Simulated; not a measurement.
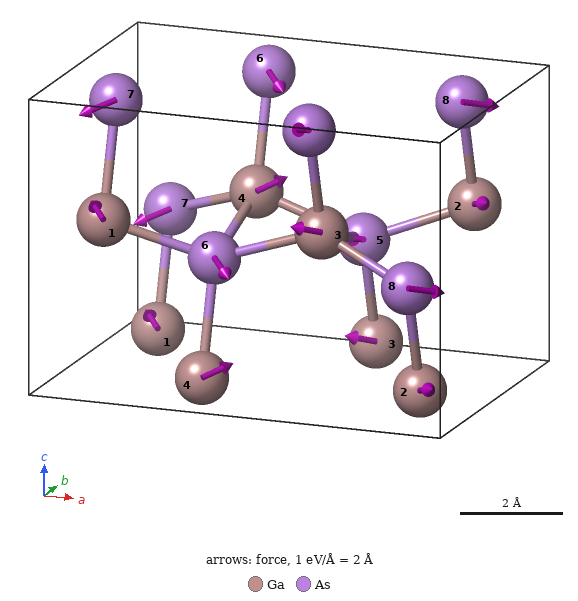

Starting geometry of crystalline GaAs (a generated structure, set up in Aea2) (coarse preliminary run) with the computed forces as purple arrows. Style: ball-and-stick. Shown: the conventional cell (2 times the calculation's cell), slightly off an axis. Lengths and directions refer to the drawn axes.

Method: DFT PBE, scalar-relativistic, plane waves, PAW. Set-up: plane-wave cutoff 420 eV; k-point mesh 2 × 4 × 4; occupations gaussian; smearing width 0.1 eV; no spin polarisation; cell and atoms relaxed; force threshold 0.04 eV/Å; at most 70 steps.

### What follows when this structure is relaxed?

It isn't relaxed: the largest force vector, on As atoms, is 0.43 eV/Å. The final displacements have little in common with the starting forces (cosine between the two patterns 0.19). Over 5 accepted moves (6 points after the start) the energy falls by 157 meV per atom. Largest force component: 0.32 eV/Å at the start, 0.0095 eV/Å at the end. The pressure goes from 14.69 to 0.11 GPa. The SCF was repeated once at an unchanged geometry on a basis and grid sized afresh for the cell, which shifted the energy by 1.5 meV per atom at most. The largest moves relative to the cell, 0.065 Å, are those of Ga1, Ga2, Ga3 and Ga4. Ga4 goes roughly along [1 3 1]. Largest moves by element: Ga 0.065 Å, As 0.049 Å. The drawn cell changes as follows: a 8.716 → 9.236 Å (+6.0 %), b 6.007 → 6.376 Å (+6.1 %), c 6.077 → 6.482 Å (+6.7 %); the volume changes by +20.0 %. Some distances before and after: Ga1–As7 2.434 → 2.605 Å, Ga1–As6 2.325 → 2.489 Å, Ga1–As7 (another image) 2.385 → 2.518 Å, Ga1–As8 2.393 → 2.525 Å. Among the angles between lasting bonds that change: As7–Ga2–As8 84.4° → 81.9°, Ga1–As8–Ga3 138.6° → 136.6°. The space group stays Aea2 (No. 41).

Run time: the PBE cell relaxation behind this (8 atoms in its input) needed 2.1 min (wall time) on one thread of Arm Neoverse V1, with a peak memory of 0.47 GiB. Launch command: `dft run input.yaml --threads 1 --pin off --max-ram 2560MiB --backend cpu --events-out ev --progress --plain --runs-dir out`. The host was shared with other jobs. The program was a development build.
